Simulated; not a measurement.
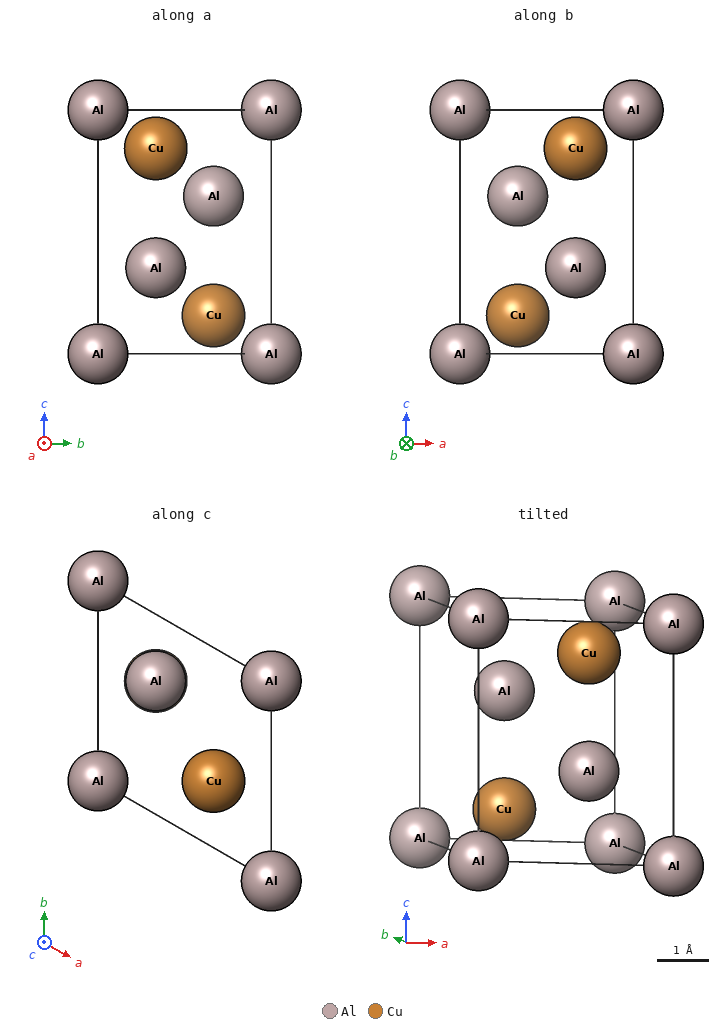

Spheres-only drawing of the structure, looking along the a axis, along the b axis, along the c axis and slightly off an axis. The box is the conventional unit cell; atoms on or close to its faces, edges and corners are drawn wherever they repeat.

Lattice parameters: a = 3.968 Å, b = 3.968 Å, c = 4.836 Å, α = 90.00°, β = 90.00°, γ = 120.00°. Put a along x and b in the xy plane.

From the views, write a POSCAR file, with free fractional coordinates to two decimals.

Answer.
```
Al Cu
1.0
     3.968    0.000    0.000
    -1.984    3.436    0.000
     0.000    0.000    4.836
Al Cu
3 2
Direct
  0.00 0.00 0.00
  0.3333 0.6667 0.65
  0.6667 0.3333 0.35
  0.3333 0.6667 0.16
  0.6667 0.3333 0.84
```

The cell started as a structure type filled with these elements by a generator (whether the compound takes this form wasn't checked). It was relaxed at fixed volume with DFT PBE, scalar-relativistic, plane waves, PAW.

At this level of theory the cell isn't at rest (compressed, at 18 GPa), so its distances can differ from those at equilibrium, the more so the softer the solid.

Run time: the PBE fixed-volume relaxation behind this (5 atoms in its input) took 50 s on one thread of Arm Neoverse V2, with a peak memory of 0.47 GiB. The command was `dft run input.yaml --threads 1 --pin off --max-ram 2560MiB --backend cpu --events-out ev --progress --plain --runs-dir out`. The host was shared, and the program was a development build.
